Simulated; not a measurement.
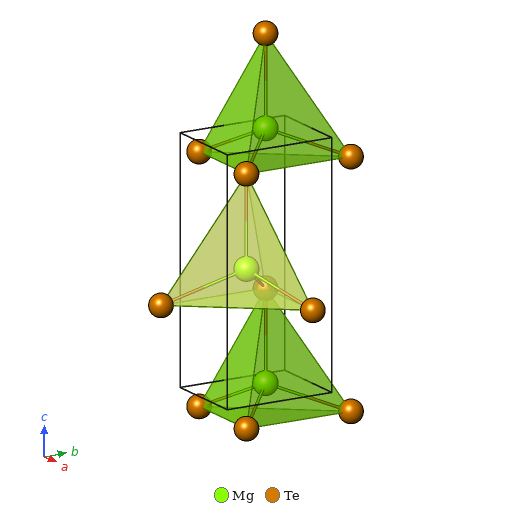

System: MgTe, space group P6_3mc (No. 186) (cell built by us, not taken from a database). The picture shows the cell.

Input file:
```
crystal:
  lattice:
    - [4.5318592894, 0.0, 0.0]
    - [-2.2659296447, 3.924705271, 0.0]
    - [0.0, 0.0, 7.5148884407]
  atoms:
    - { symbol: Mg, position: [0.3333333333, 0.6666666667, 0.0011527392] }
    - { symbol: Mg, position: [0.6666666667, 0.3333333333, 0.5011527392] }
    - { symbol: Te, position: [0.3333333333, 0.6666666667, 0.3738472608] }
    - { symbol: Te, position: [0.6666666667, 0.3333333333, 0.8738472608] }
kpoints:
  mp_grid: { grid: [6, 6, 4] }
hamiltonian:
  xc: r2scan
scf:
  occupations: { method: fixed }
dielectric: {}
```

Launched with:
```bash
dft run input.yaml --threads 2 --pin off --max-ram 29491MiB --backend cpu --events-out ev --progress --plain --runs-dir out
```

Calculation: Born effective charges by linear response at the zone centre, in units of the proton charge, Cartesian axes of the given cell; DFT, r2SCAN, plane waves, PAW. Level: r2SCAN, no spin polarisation.

periodic directions 3; potentials PAW; wave cutoff 500 eV; k mesh 6×6×4.

Predict the mean Born effective charge of each atom. The cases: Mg 1; Mg 2; Te 1; Te 2.

All are equal in size, 1.91 e, and the charges add up to 0.00 e. The diagonal components of each atom differ by at most 0.11 e. The Born charge xx, in e, is 1.875 for Mg 1, 1.875 for Mg 2, −1.875 for Te 1 and −1.875 for Te 2. The Born charge zz, in e, is 1.982 for Mg 1, 1.982 for Mg 2, −1.982 for Te 1 and −1.982 for Te 2.

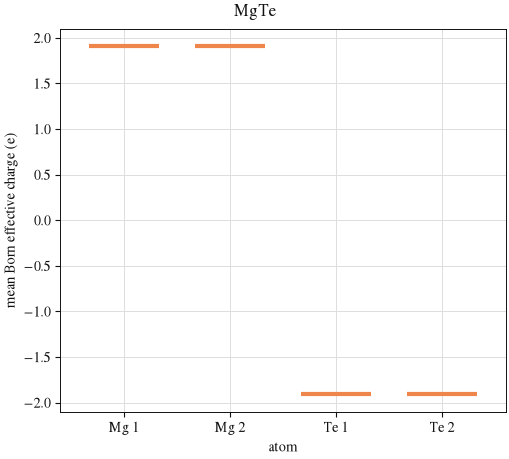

The run behind this (4 atoms in its input) needed 3.3 min of wall time on 2 threads of AMD EPYC 7R13 (Zen 3), with a peak memory of 2.2 GiB. The host was shared, and the program was a development build.
